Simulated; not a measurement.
## Run report: NiGe, geometry relaxation (part 3 of 3)

NiGe (4 atoms in the cell); DFT PBE, scalar-relativistic, plane waves, PAW, spin-polarised; cutoff 420 eV, 4×4×6 k-mesh, Gaussian smearing of 0.1 eV, collinear spins. The structure was made by a generator; it need not be a known phase. It belongs to a series of runs on one base structure; here: random cell with space group Pmma (No. 51).

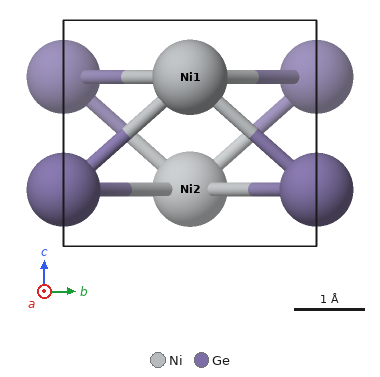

**Figure 1.** The geometry at step 11 of the log (ball-and-stick view of the cell of the calculation, along the a axis; atoms are numbered from 1 in the order of the input).

Output, continued
```
  k-point 1 ↑: bands = ["-87.0601", "-87.0579", "-47.5029", "-47.4999", "-47.4855", "-47.4768", "-47.4688", "-47.4608", "-8.7889", "-8.7607", "-8.7508", "-8.7121", "-8.7045", "-8.6919", "-8.6773", "-8.6759", "-8.6714", "-8.6259", "3.0187", "7.9437", "11.5701", "11.9140", "13.2049", "13.2071", "13.7591", "14.0015", "14.0900", "14.3804", "14.5759", "14.6256", "15.2904", "16.3638", "17.8244", "18.5878", "18.7689", "18.9061", "22.4631", "23.0424", "26.5707", "26.7534", "26.8587"]
  k-point 2 ↑: bands = ["-87.0596", "-87.0583", "-47.5023", "-47.5006", "-47.4820", "-47.4735", "-47.4723", "-47.4643", "-8.7558", "-8.7411", "-8.7379", "-8.7046", "-8.7019", "-8.6965", "-8.6900", "-8.6846", "-8.6773", "-8.6618", "3.7609", "6.4768", "11.7685", "12.2987", "13.0504", "13.1236", "13.9031", "14.0013", "14.0610", "14.1918", "14.2302", "14.4724", "15.5491", "16.5889", "17.3132", "17.4136", "19.0134", "21.7028", "21.8142", "23.4438", "25.3325", "28.1142", "29.1076"]
  k-point 35 ↓: bands = ["-87.0586", "-87.0586", "-47.5095", "-47.5095", "-47.4843", "-47.4843", "-47.4605", "-47.4605", "-8.7465", "-8.7465", "-8.7422", "-8.7422", "-8.7092", "-8.7092", "-8.6873", "-8.6873", "-8.6207", "-8.6207", "7.7992", "7.7992", "11.2799", "11.2799", "11.7983", "11.7983", "13.0365", "13.0365", "14.2879", "14.2879", "14.3302", "14.3302", "15.0282", "15.0282", "16.0279", "16.0279", "17.3305", "17.3305", "23.9780", "23.9780", "29.7323", "29.7323", "29.8833"]
--- Relaxed structure (19 steps of the walk, 19 accepted, 2 SCFs on fresh bases) ---
  F+E_penalty+E_count = -20269.62614582 eV   max|allowed force component| = 4.222e-4 eV/Å   (the final SCF, on the basis selected at the relaxed cell)
  cell:  # Å, volume = 52.5857 Å³
    - [4.1443135316818385, 0.0, 0.0]
    - [0.0, 3.1258157264693267, 0.0]
    - [0.0, 0.0, 4.059305378013568]
  atoms:
    - { symbol: Ni, position: [0.7499999999999999, 0.5, 0.7501471180690639] }
    - { symbol: Ni, position: [0.25, 0.5, 0.249852881930936] }
    - { symbol: Ge, position: [0.7499999999999999, 1.4741791413028839e-36, 0.2500575027015683] }
    - { symbol: Ge, position: [0.25, 1.4741791413028839e-36, 0.7499424972984313] }
--- Löwdin populations: 4 sites ---
  site symbol       q [e]    m [muB]
     0     Ni     17.4793    -0.0000
     1     Ni     17.4793    -0.0000
     2     Ge     14.3368    -0.0000
     3     Ge     14.3368    -0.0000
  spilling = 0.005748 (of n_electrons = 64.000000)
```

File populations.tsv
```
# site	symbol	l	j	q_up	q_dn
# orbitals = lowdin
# n_electrons = 64.000000
# spilling = 0.005748
0	Ni	0_3S	-	0.995786	0.995786
0	Ni	0_4S	-	0.259406	0.259406
0	Ni	1_3P	-	2.997680	2.997680
0	Ni	2_3D	-	4.486767	4.486767
1	Ni	0_3S	-	0.995786	0.995786
1	Ni	0_4S	-	0.259406	0.259406
1	Ni	1_3P	-	2.997680	2.997680
1	Ni	2_3D	-	4.486767	4.486767
2	Ge	0_4S	-	0.771225	0.771225
2	Ge	1_4P	-	1.398135	1.398135
2	Ge	2_3D	-	4.999029	4.999029
3	Ge	0_4S	-	0.771225	0.771225
3	Ge	1_4P	-	1.398135	1.398135
3	Ge	2_3D	-	4.999029	4.999029
```

Trajectory as extended XYZ (Å, eV, eV/Å), 21 frames, from step=1 to step=21
```
4
Lattice="3.9657 0.0000 0.0000 0.0000 4.0826 0.0000 0.0000 0.0000 3.4265" Properties=species:S:1:pos:R:3:forces:R:3 step=1 energy=-20262.70944 pressure_GPa=55.35
Ni    2.9742    2.0413    2.2843    0.0000   0.0000   2.6096
Ni    0.9914    2.0413    1.1422    0.0000   0.0000  -2.6096
Ge    2.9742    0.0000    1.7132    0.0000   0.0000  -1.4673
Ge    0.9914    0.0000    1.7132    0.0000   0.0000   1.4673
4
Lattice="4.1589 0.0000 0.0000 0.0000 4.1649 0.0000 0.0000 0.0000 3.4175" Properties=species:S:1:pos:R:3:forces:R:3 step=2 energy=-20264.63193 pressure_GPa=32.52
Ni    3.1192    2.0824    2.2969    0.0000   0.0000   1.6819
Ni    1.0397    2.0824    1.1206    0.0000   0.0000  -1.6819
Ge    3.1192    0.0000    1.6874    0.0000   0.0000  -1.3598
Ge    1.0397    0.0000    1.7301    0.0000   0.0000   1.3598
4
Lattice="4.3550 0.0000 0.0000 0.0000 4.2392 0.0000 0.0000 0.0000 3.3725" Properties=species:S:1:pos:R:3:forces:R:3 step=3 energy=-20265.98593 pressure_GPa=15.49
Ni    3.2662    2.1196    2.2998    0.0000   0.0000   1.0253
Ni    1.0887    2.1196    1.0727    0.0000   0.0000  -1.0253
Ge    3.2662    0.0000    1.6074    0.0000   0.0000  -1.4112
Ge    1.0887    0.0000    1.7652    0.0000   0.0000   1.4112
4
Lattice="4.5480 0.0000 0.0000 0.0000 4.2614 0.0000 0.0000 0.0000 3.2667" Properties=species:S:1:pos:R:3:forces:R:3 step=4 energy=-20267.10043 pressure_GPa=3.06
Ni    3.4110    2.1307    2.2731    0.0000   0.0000   0.6567
Ni    1.1370    2.1307    0.9936    0.0000   0.0000  -0.6567
Ge    3.4110    0.0000    1.4263    0.0000   0.0000  -1.6568
Ge    1.1370    0.0000    1.8404    0.0000   0.0000   1.6568
4
Lattice="4.6366 0.0000 0.0000 0.0000 4.1832 0.0000 0.0000 0.0000 3.0954" Properties=species:S:1:pos:R:3:forces:R:3 step=5 energy=-20268.13042 pressure_GPa=-1.86
Ni    3.4775    2.0916    2.2255    0.0000   0.0000   0.6140
Ni    1.1592    2.0916    0.8699    0.0000   0.0000  -0.6140
Ge    3.4775    0.0000    1.1862    0.0000   0.0000  -1.5815
Ge    1.1592    0.0000    1.9092    0.0000   0.0000   1.5815
4
Lattice="4.7018 0.0000 0.0000 0.0000 4.0772 0.0000 0.0000 0.0000 2.9361" Properties=species:S:1:pos:R:3:forces:R:3 step=6 energy=-20268.90582 pressure_GPa=-2.70
Ni    3.5263    2.0386    2.1819    0.0000   0.0000   0.4168
Ni    1.1754    2.0386    0.7542    0.0000   0.0000  -0.4168
Ge    3.5263    0.0000    0.9558    0.0000   0.0000  -1.0120
Ge    1.1754    0.0000    1.9803    0.0000   0.0000   1.0120
4
Lattice="4.7909 0.0000 0.0000 0.0000 3.8731 0.0000 0.0000 0.0000 2.9336" Properties=species:S:1:pos:R:3:forces:R:3 step=7 energy=-20269.18486 pressure_GPa=-0.27
Ni    3.5932    1.9366    2.2183    0.0000   0.0000   0.2968
Ni    1.1977    1.9366    0.7153    0.0000   0.0000  -0.2968
Ge    3.5932    0.0000    0.8546    0.0000   0.0000  -0.6948
Ge    1.1977    0.0000    2.0789    0.0000   0.0000   0.6948
4
Lattice="4.7975 0.0000 0.0000 0.0000 3.8195 0.0000 0.0000 0.0000 2.9216" Properties=species:S:1:pos:R:3:forces:R:3 step=8 energy=-20269.23693 pressure_GPa=1.98
Ni    3.5981    1.9097    2.2466    0.0000   0.0000  -0.2798
Ni    1.1994    1.9097    0.6750    0.0000   0.0000   0.2798
Ge    3.5981    0.0000    0.7202    0.0000   0.0000   0.2706
Ge    1.1994    0.0000    2.2014    0.0000   0.0000  -0.2706
4
Lattice="4.6851 0.0000 0.0000 0.0000 3.8267 0.0000 0.0000 0.0000 3.0066" Properties=species:S:1:pos:R:3:forces:R:3 step=9 energy=-20269.27487 pressure_GPa=0.75
Ni    3.5139    1.9134    2.2551    0.0000   0.0000  -0.0042
Ni    1.1713    1.9134    0.7515    0.0000   0.0000   0.0042
Ge    3.5139    0.0000    0.7506    0.0000   0.0000   0.0085
Ge    1.1713    0.0000    2.2561    0.0000   0.0000  -0.0085
4
Lattice="4.6666 0.0000 0.0000 0.0000 3.7767 0.0000 0.0000 0.0000 3.0859" Properties=species:S:1:pos:R:3:forces:R:3 step=10 energy=-20269.28303 pressure_GPa=-0.22
Ni    3.4999    1.8884    2.3108    0.0000   0.0000   0.0085
Ni    1.1666    1.8884    0.7750    0.0000   0.0000  -0.0085
Ge    3.4999    0.0000    0.7698    0.0000   0.0000   0.0011
Ge    1.1666    0.0000    2.3161    0.0000   0.0000  -0.0011
4
Lattice="4.5883 0.0000 0.0000 0.0000 3.6422 0.0000 0.0000 0.0000 3.2541" Properties=species:S:1:pos:R:3:forces:R:3 step=11 energy=-20269.29592 pressure_GPa=0.20
Ni    3.4412    1.8211    2.4327    0.0000   0.0000   0.0288
Ni    1.1471    1.8211    0.8214    0.0000   0.0000  -0.0288
Ge    3.4412    0.0000    0.8148    0.0000   0.0000  -0.0435
Ge    1.1471    0.0000    2.4393    0.0000   0.0000   0.0435
4
Lattice="4.4951 0.0000 0.0000 0.0000 3.5186 0.0000 0.0000 0.0000 3.4212" Properties=species:S:1:pos:R:3:forces:R:3 step=12 energy=-20269.37845 pressure_GPa=-0.18
Ni    3.3713    1.7593    2.5523    0.0000   0.0000   0.0272
Ni    1.1238    1.7593    0.8689    0.0000   0.0000  -0.0272
Ge    3.3713    0.0000    0.8499    0.0000   0.0000  -0.0115
Ge    1.1238    0.0000    2.5713    0.0000   0.0000   0.0115
4
Lattice="4.3628 0.0000 0.0000 0.0000 3.4000 0.0000 0.0000 0.0000 3.5891" Properties=species:S:1:pos:R:3:forces:R:3 step=13 energy=-20269.49527 pressure_GPa=0.92
Ni    3.2721    1.7000    2.6712    0.0000   0.0000   0.0472
Ni    1.0907    1.7000    0.9179    0.0000   0.0000  -0.0472
Ge    3.2721    0.0000    0.8880    0.0000   0.0000   0.0004
Ge    1.0907    0.0000    2.7010    0.0000   0.0000  -0.0004
4
Lattice="4.2972 0.0000 0.0000 0.0000 3.2921 0.0000 0.0000 0.0000 3.7560" Properties=species:S:1:pos:R:3:forces:R:3 step=14 energy=-20269.55007 pressure_GPa=-0.29
Ni    3.2229    1.6461    2.8100    0.0000   0.0000   0.0013
Ni    1.0743    1.6461    0.9460    0.0000   0.0000  -0.0013
Ge    3.2229    0.0000    0.9320    0.0000   0.0000   0.0412
Ge    1.0743    0.0000    2.8240    0.0000   0.0000  -0.0412
4
Lattice="4.1586 0.0000 0.0000 0.0000 3.1965 0.0000 0.0000 0.0000 3.9216" Properties=species:S:1:pos:R:3:forces:R:3 step=15 energy=-20269.58594 pressure_GPa=1.12
Ni    3.1190    1.5983    2.9404    0.0000   0.0000   0.0187
Ni    1.0397    1.5983    0.9813    0.0000   0.0000  -0.0187
Ge    3.1190    0.0000    0.9854    0.0000   0.0000  -0.0481
Ge    1.0397    0.0000    2.9362    0.0000   0.0000   0.0481
4
Lattice="4.1602 0.0000 0.0000 0.0000 3.1974 0.0000 0.0000 0.0000 3.9551" Properties=species:S:1:pos:R:3:forces:R:3 step=16 energy=-20269.58726 pressure_GPa=-0.50
Ni    3.1202    1.5987    2.9679    0.0000   0.0000  -0.0014
Ni    1.0401    1.5987    0.9872    0.0000   0.0000   0.0014
Ge    3.1202    0.0000    0.9896    0.0000   0.0000  -0.0019
Ge    1.0401    0.0000    2.9655    0.0000   0.0000   0.0019
4
Lattice="4.1627 0.0000 0.0000 0.0000 3.1867 0.0000 0.0000 0.0000 3.9517" Properties=species:S:1:pos:R:3:forces:R:3 step=17 energy=-20269.58792 pressure_GPa=0.01
Ni    3.1221    1.5934    2.9639    0.0000   0.0000   0.0032
Ni    1.0407    1.5934    0.9878    0.0000   0.0000  -0.0032
Ge    3.1221    0.0000    0.9891    0.0000   0.0000  -0.0095
Ge    1.0407    0.0000    2.9626    0.0000   0.0000   0.0095
4
Lattice="4.1627 0.0000 0.0000 0.0000 3.1867 0.0000 0.0000 0.0000 3.9517" Properties=species:S:1:pos:R:3:forces:R:3 step=18 energy=-20269.61412 pressure_GPa=1.01
Ni    3.1221    1.5934    2.9639    0.0000   0.0000   0.0032
Ni    1.0407    1.5934    0.9878    0.0000   0.0000  -0.0032
Ge    3.1221    0.0000    0.9891    0.0000   0.0000  -0.0095
Ge    1.0407    0.0000    2.9626    0.0000   0.0000   0.0095
4
Lattice="4.1458 0.0000 0.0000 0.0000 3.1424 0.0000 0.0000 0.0000 4.0332" Properties=species:S:1:pos:R:3:forces:R:3 step=19 energy=-20269.62513 pressure_GPa=0.27
Ni    3.1093    1.5712    3.0258    0.0000   0.0000  -0.0010
Ni    1.0364    1.5712    1.0073    0.0000   0.0000   0.0010
Ge    3.1093    0.0000    1.0086    0.0000   0.0000   0.0005
Ge    1.0364    0.0000    3.0246    0.0000   0.0000  -0.0005
4
Lattice="4.1443 0.0000 0.0000 0.0000 3.1258 0.0000 0.0000 0.0000 4.0593" Properties=species:S:1:pos:R:3:forces:R:3 step=20 energy=-20269.62608 pressure_GPa=0.03
Ni    3.1082    1.5629    3.0451    0.0000   0.0000  -0.0004
Ni    1.0361    1.5629    1.0142    0.0000   0.0000   0.0004
Ge    3.1082    0.0000    1.0151    0.0000   0.0000   0.0000
Ge    1.0361    0.0000    3.0442    0.0000   0.0000   0.0000
4
Lattice="4.1443 0.0000 0.0000 0.0000 3.1258 0.0000 0.0000 0.0000 4.0593" Properties=species:S:1:pos:R:3:forces:R:3 step=21 energy=-20269.62615 pressure_GPa=0.03
Ni    3.1082    1.5629    3.0451    0.0000   0.0000  -0.0004
Ni    1.0361    1.5629    1.0142    0.0000   0.0000   0.0004
Ge    3.1082    0.0000    1.0151    0.0000   0.0000   0.0000
Ge    1.0361    0.0000    3.0442    0.0000   0.0000   0.0000
```

The run was set up as follows.

Input file
```yaml
crystal:
  lattice:
    - [3.9656635492, 0.0, 0.0]
    - [0.0, 4.0826320951, 0.0]
    - [0.0, 0.0, 3.426491142]
  atoms:
    - { symbol: Ni, position: [0.75, 0.5, 0.6666666667], spin: 2.0 }
    - { symbol: Ni, position: [0.25, 0.5, 0.3333333333], spin: 2.0 }
    - { symbol: Ge, position: [0.75, 0.0, 0.5] }
    - { symbol: Ge, position: [0.25, 0.0, 0.5] }
basis:
  ecutwfc: 420
kpoints:
  mp_grid: { grid: [4, 4, 6] }
hamiltonian:
  xc: pbe
scf:
  occupations: { method: gaussian, width: 0.1 }
  lower_state_search: "off"
output:
  forces: true
  stress: true
  eigenvalues: true
  populations: true
magnetization:
  spin_polarized: true
relax:
  adjacent_minimum: "off"
  f_tol: 0.04
  max_steps: 70
  cell: { stress_tol: 0.4 }
```

Run as:
```bash
dft run input.yaml --threads 1 --pin off --max-ram 2560MiB --backend cpu --events-out ev --progress --plain --runs-dir out
```

Summary

| quantity | value |
| --- | --- |
| outcome | converged |
| space group (tolerance 0.01 Å) | Pmma (51) → Cmmm (65) |
| electrons treated | 64 |
| free energy | −20269.6261 eV |
| Fermi energy | 16.179 eV |
| gap on the k-point mesh | none (metallic) |
| net moment of the cell | 0.00 μB |
| integrated absolute moment | 0.00 μB |
| pressure | 0.03 GPa |
| final volume | 52.59 Å³ |
| largest force (length of the vector) at the end | under 0.001 eV/Å |
| final cell | a = 4.144 Å, b = 3.126 Å, c = 4.059 Å, α = 90.00°, β = 90.00°, γ = 90.00° |
| hardware | 1 thread of an x86-64 CPU, shared host |
| wall time | 8.4 min |
| peak memory | 0.46 GiB |

Remarks

Warnings of the run: starting moments were lost or changed.
